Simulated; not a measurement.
System: SnO₂, space group P4_2/mnm (No. 136) (cell built by us, not taken from a database).

Structure:
```xyz
6
Lattice="4.7602 0.0000 0.0000 0.0000 4.7602 0.0000 0.0000 0.0000 3.2008" Properties=species:S:1:pos:R:3 pbc="T T T"
Sn    0.0000    0.0000    0.0000
Sn    2.3801    2.3801    1.6004
O     1.4562    1.4562    0.0000
O     3.8363    0.9239    1.6004
O     0.9239    3.8363    1.6004
O     3.3040    3.3040    0.0000
```

One of the inputs:
```
crystal:
  lattice:
    - [4.7917659876, 0.0, 0.0]
    - [0.0, 4.7917659876, 0.0]
    - [0.0, 0.0, 3.221981628]
  atoms:
    - { symbol: Sn, position: [0.0, 0.0, 0.0] }
    - { symbol: Sn, position: [0.5, 0.5, 0.5] }
    - { symbol: O, position: [0.3059140393, 0.3059140393, 0.0] }
    - { symbol: O, position: [0.8059140393, 0.1940859607, 0.5] }
    - { symbol: O, position: [0.1940859607, 0.8059140393, 0.5] }
    - { symbol: O, position: [0.6940859607, 0.6940859607, 0.0] }
basis:
  ecutwfc: 500
  ecutrho_ratio: 4
kpoints:
  mp_grid: { grid: [6, 6, 10] }
hamiltonian:
  xc: r2scan
scf:
  occupations: { method: gaussian, width: 0.05 }
output:
  forces: true
  stress: true
  eigenvalues: true
relax:
  f_tol: 0.01
  max_steps: 40
  cell: { stress_tol: 0.1, fix: [volume] }
```

Command:
```bash
dft run input.yaml --threads 4 --pin off --max-ram 7168MiB --backend cpu --events-out ev --progress --plain --runs-dir out
```

How it was computed, with an electronic-structure code: plane-wave density functional theory, PAW datasets, Gaussian smearing 0.05 eV: equation of state, the given cell scaled in volume with shape and atoms relaxed at each volume (as far as symmetry leaves them free); third-order Birch-Murnaghan fit. Level: r2SCAN, no spin polarisation.

PAW set soft_2; wave cutoff 500 eV; k mesh 6×6×10; symmetry use detected.

V(given) is 12.09 Å³/atom.

What does the calculation give for the energy above the given cell against V/V(given)? The V/V(given) takes the values 0.96, 0.98, 1.00, 1.02, 1.04, 1.07.

A third-order Birch–Murnaghan fit gives V0 = 12.09 Å³/atom, B0 = 203 GPa and B′ = 5.4. The energy above the given cell is 13.25 meV/atom at V/V(given) 0.96 and 32.59 meV/atom at 1.07; the lowest computed point is at V/V(given) 1.00 (0.00 meV/atom), and no other minimum shows.

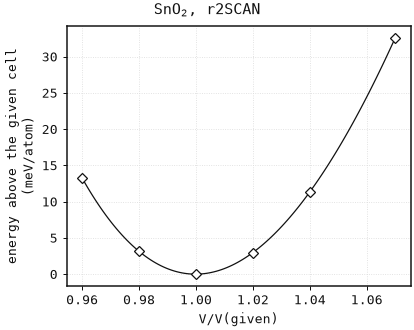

Wall time of the runs with 6 atoms in the input, where recorded: r2SCAN fixed-volume relaxation (5 runs), 13 to 20 s each; r2SCAN single point, 25 s. They ran on 4 threads of Intel Xeon Platinum 8488C (Sapphire Rapids). The times give a sense of scale, and aren't a controlled comparison. The hosts were shared, so the times are rough. The program was a development build.
